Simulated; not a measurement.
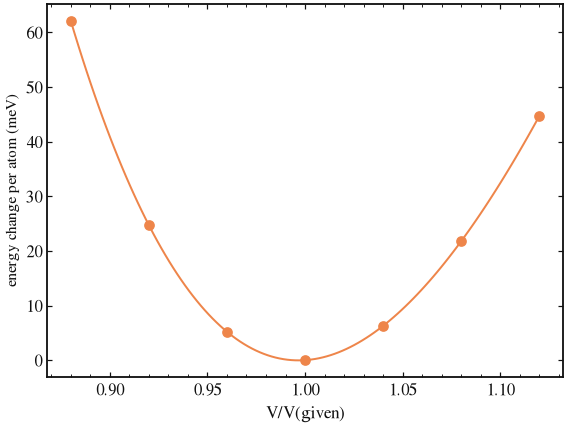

The figure shows the energy change per atom against V/V(given).

How it was computed, with an electronic-structure code: plane-wave DFT, scalar-relativistic PAW made under PBE with cores redone for the functional, no dispersion; the given relaxed cell is scaled uniformly, energy at zero smearing counts from the unscaled cell, pressure at the given Fermi-Dirac smearing is positive in compression. Level: PBE, no spin polarisation.

For which of these solids was it computed?
A. Cs, Fd-3m (No. 227), 185.2 Å³/atom
B. Al, Im-3m (No. 229), 17.0 Å³/atom
C. Au, P6_3/mmc (No. 194), 18.0 Å³/atom

Answer. B, Al: energy change per atom from 0.00 meV to 62.13 meV, V0 16.91 Å³/atom, B0 68.5 GPa. The others give: Cs, energy change per atom from 0.00 meV to 8.88 meV, V0 188.6 Å³/atom, B0 0.686 GPa; Au, energy change per atom from 0 meV to 154 meV, V0 18.03 Å³/atom, B0 136 GPa.

Run times: 21 timed runs behind this (PBE equation of state) took 1 to 12 s of wall time each (median 5.5 s), on one thread of Intel Xeon Platinum 8259CL (Skylake/Cascade Lake). The hosts were shared with other jobs. The program was a development build.
